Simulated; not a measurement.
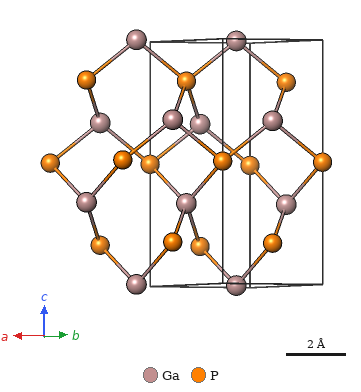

This is the input geometry for a relaxation of crystalline GaP (a generated structure, set up in C222) (coarse preliminary run). Style: ball-and-stick. Shown: the cell of the calculation, repeated 2 × 1 × 1 with one cell outlined, from a free direction.

Method: DFT PBE, scalar-relativistic, plane waves, PAW.

Input file:
```yaml
crystal:
  lattice:
    - [1.77556372, -3.075361, 0.0]
    - [1.77556372, 3.075361, 0.0]
    - [0.0, 0.0, 8.42216808]
  atoms:
    - { symbol: Ga, position: [0.0, 0.5, 0.33333363] }
    - { symbol: Ga, position: [0.5, 0.0, 0.66666637] }
    - { symbol: Ga, position: [0.5, 0.5, 0.0] }
    - { symbol: P, position: [0.5, 0.0, 0.16666637] }
    - { symbol: P, position: [0.0, 0.5, 0.83333363] }
    - { symbol: P, position: [0.0, 0.0, 0.5] }
basis:
  ecutwfc: 420
kpoints:
  mp_grid: { grid: [6, 6, 2] }
hamiltonian:
  xc: pbe
scf:
  occupations: { method: gaussian, width: 0.1 }
  lower_state_search: "off"
output:
  forces: true
  stress: true
  eigenvalues: true
relax:
  adjacent_minimum: "off"
  f_tol: 0.04
  max_steps: 70
  cell: { stress_tol: 0.4 }
```

Command:
```bash
dft run input.yaml --threads 1 --pin off --max-ram 2560MiB --backend cpu --events-out ev --progress --plain --runs-dir out
```

> What does the optimiser find from here?

The largest moves relative to the cell, 0.006 Å, are those of Ga1, Ga2, P4 and P5. Ga2 goes along +c. By element the largest moves are Ga 0.006 Å, P 0.006 Å. Cell: a = b 3.551 → 3.884 Å (+9.4 %), c 8.422 → 8.738 Å (+3.8 %), γ 120.0° → 120.5°. Volume +23.5 %. Some distances before and after: Ga1–P6 2.263 → 2.431 Å, Ga1–P4 2.263 → 2.416 Å. Bond angles that change, for instance: Ga1–P6–Ga1 103.3° → 106.0°, P4–Ga3–P5 94.4° → 91.9°, P5–Ga2–P5 103.3° → 105.9°. The space group stays C222 (No. 21). After 3 accepted moves (4 points after the start) the energy has fallen by 258 meV per atom. The largest force component goes from 0.052 to 0.039 eV/Å. The pressure goes from 26.99 to −0.01 GPa. The SCF was repeated once at an unchanged geometry on a basis and grid sized afresh for the cell, which shifted the energy by 3.4 meV per atom at most.

The structure at the end:

```
CELL_PARAMETERS angstrom
1.92788 -3.37205 0.00000
1.92788 3.37205 0.00000
0.00000 0.00000 8.73829
ATOMIC_POSITIONS crystal
Ga 0.00000 0.50000 0.33266
Ga 0.50000 0.00000 0.66734
Ga 0.50000 0.50000 0.00000
P 0.50000 0.00000 0.16603
P 0.00000 0.50000 0.83397
P 0.00000 0.00000 0.50000
```

The end point in the same view:

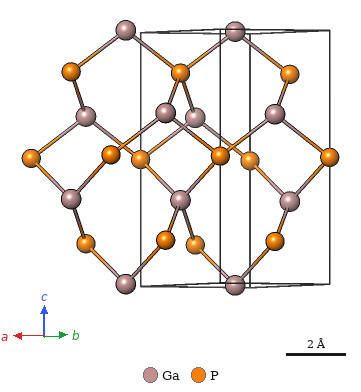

Limits of the set-up: the k-point mesh may be coarse for a cell with partly filled bands.

The PBE cell relaxation behind this (6 atoms in its input) took 91 s of wall time on one thread of Intel Xeon at 2.5 GHz (Skylake/Cascade Lake), with a peak memory of 0.4 GiB. The host was shared with other jobs. The program was a development build.
